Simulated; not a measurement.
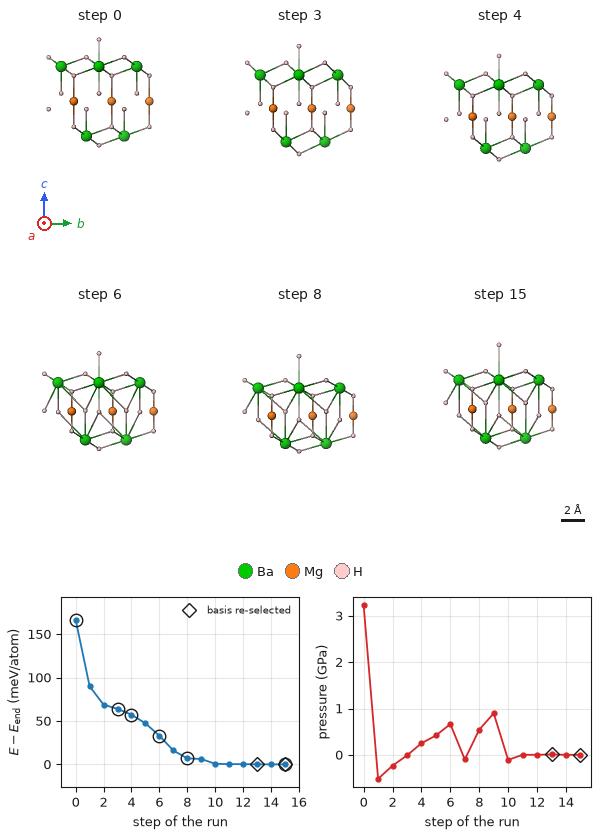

Frames of a relaxation of crystalline BaMgH₄ (built on the BaSrI4-166 type type), marked on the history of the run. A ball-and-stick model of the atoms within 5.8 Å of the atom that moves most (axes of the conventional cell (3 times the calculation's cell)), seen along the a axis. Lengths and directions refer to the drawn axes.

The calculation used an electronic-structure code, DFT, PBEsol, plane waves, PAW. (plane-wave cutoff 420 eV; k-point mesh 6 × 6 × 6; occupations fermi dirac; smearing width 0.03 eV; no spin polarisation; cell and atoms relaxed; force threshold 0.01 eV/Å; at most 120 steps)

Q: What happens along the run?

A: The largest moves relative to the cell, 1.14 Å, are those of H atoms. Ba and Mg stay in place. The drawn cell changes as follows: a = b 3.900 → 4.122 Å (+5.7 %), c 18.661 → 15.566 Å (−16.6 %); the volume changes by −6.8 %. Some distances before and after: Ba–H 4.427 → 3.133 Å, Ba–H 2.409 → 3.151 Å, H–Mg 2.292 → 1.796 Å, Ba–Mg 3.840 → 3.520 Å. The space group stays R-3m (No. 166). The energy falls by 166 meV per atom in 13 accepted moves (15 points after the start). The largest force component goes from 1.2 to 0.0016 eV/Å. Pressure: 3.22 GPa at the start and 0.00 GPa at the end. At 2 points the geometry stayed and the basis and grid were re-selected for the new cell (energy shift of 0.2 meV per atom at most each time). From step 0 to 3: H atoms move most (0.30 Å), volume +1.1 %, energy −103 meV per atom. From step 3 to 4: H atoms move most (0.12 Å), volume −1.0 %, energy −6.6 meV per atom. From step 4 to 6: H atoms move most (0.30 Å), volume −3.8 %, energy −24.3 meV per atom. From step 6 to 8: H atoms move most (0.31 Å), volume −3.8 %, energy −26.1 meV per atom. From step 8 to 15: H atoms move most (0.17 Å), volume +0.6 %, energy −6.9 meV per atom.

Time and hardware: the PBEsol relaxation behind this (6 atoms in its input) took 15 s on 2 threads of AMD EPYC 7R13 (Zen 3), with a peak memory of 0.59 GiB. Command: `dft run input.yaml --threads 2 --pin off --max-ram 20275MiB --backend cpu --events-out ev --progress --plain --runs-dir out`. The host was shared, and the program was a development build.
